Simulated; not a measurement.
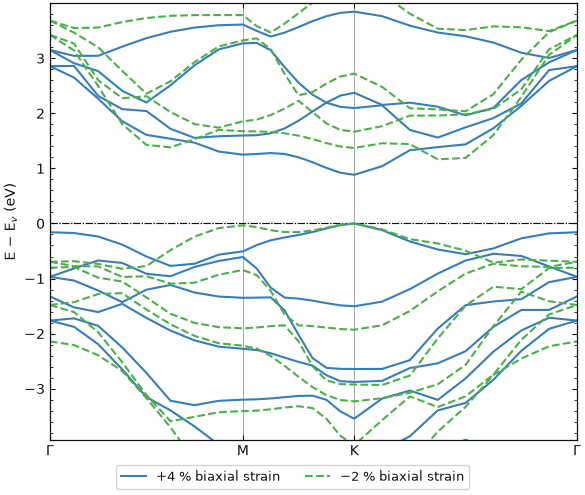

Band structures of Te₂Mo (slab), 3 atoms in the cell, in two conditions, on a common k axis. Each is counted from its own valence-band top. Level of theory: DFT PBE+D3(BJ), scalar-relativistic, plane waves, PAW, no spin polarisation.

What does the change do to the gap?

With +4 % biaxial strain the gap along the path is 0.88 eV, direct; with −2 % biaxial strain the gap along the path is 1.17 eV, indirect. The change is 0.28 eV from the first to the second.

Spin-orbit coupling is left out, which matters for Te.

Of two timed runs behind this (PBE+D3(BJ) relaxation), the shorter took 46 s of wall time and the longer 58 s, on one thread of Intel Xeon 6975P-C (Granite Rapids). Shared hosts; development build.
